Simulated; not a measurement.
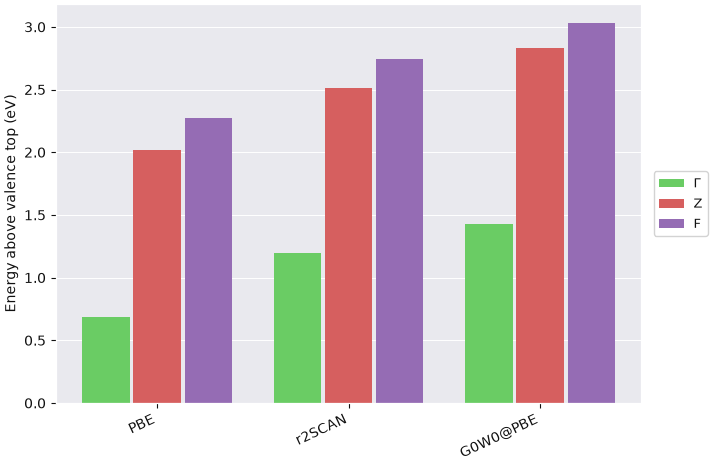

Lowest conduction level at each named k point, counted from the valence-band top at Γ, by several methods on one cell of ZnCdSe$_{2}$ (ordered alloy on zincblende lattice), space group R3m, 4 atoms in the primitive cell, relaxed with r2SCAN; a = 4.159 Å, c = 20.590 Å (hexagonal axes). All runs are without spin-orbit coupling and carry no moments. In reduced coordinates of the cell that was run, Z is (0.5, 0.5, 0.5) and F is (0.5, 0.5, 0).

Question: Does G0W0@PBE shift these levels rigidly from PBE?

Answer: The shifts are +0.74 eV at Γ, +0.81 eV at Z and +0.76 eV at F: a spread of 0.07 eV on a mean of 0.77 eV, so one shift describes them well.

Question: How do the methods rank at Γ?

Answer: From low to high: PBE 0.69, r2SCAN 1.20, G0W0@PBE 1.43 eV.

Question: Do the methods agree on which of these conduction levels is lowest?

Answer: Yes: all put it at Γ.

```csv
method,program,Γ (eV),Z (eV),F (eV)
PBE,unnamed code,0.69,2.02,2.27
r2SCAN,unnamed code,1.20,2.51,2.74
G0W0@PBE,unnamed code,1.43,2.83,3.03
```

Settings. PBE: built-in PAW set, 8×8×8 k mesh, 420 eV cutoff, Fermi-Dirac smearing of 0.02 eV. r2SCAN: built-in PAW set, 8×8×8 k mesh, 500 eV cutoff, fixed occupations. G0W0@PBE: PBE, built-in PAW set, 4×4×4 k mesh, 420 eV cutoff, fixed occupations, G0W0 with empty bands 306, screening cutoff 120 eV and frequency treatment contour deformation.

Spin-orbit coupling is left out, which matters for Se. The cell was built by a generator and needn't be a form met in nature. LDA, GGA and most meta-GGA functionals understate gaps. r2SCAN: the PAW data sets were made with another functional. G0W0@PBE: the k mesh is coarse, so the values aren't converged. G0W0@PBE: the filled d shell of Cd and Zn makes such GW gaps lie low. G0W0@PBE: the GW screening of so narrow a gap isn't settled on this k mesh. The GW values are at finite bands, cutoffs and mesh, short of the basis limit.

Time and hardware: 3 timed runs behind this (inputs of 4 atoms) took 37 s to 21 min of wall time each, on 2 threads (processor not recorded). For example: PBE band structure, 37 s; r2SCAN single point, 67 s. Launch command: `dft run input.yaml --threads 2 --pin off --max-ram 2211MiB --backend cpu --events-out ev --progress --plain --runs-dir out`. Each time covers all that its run computed. The program was a development build.
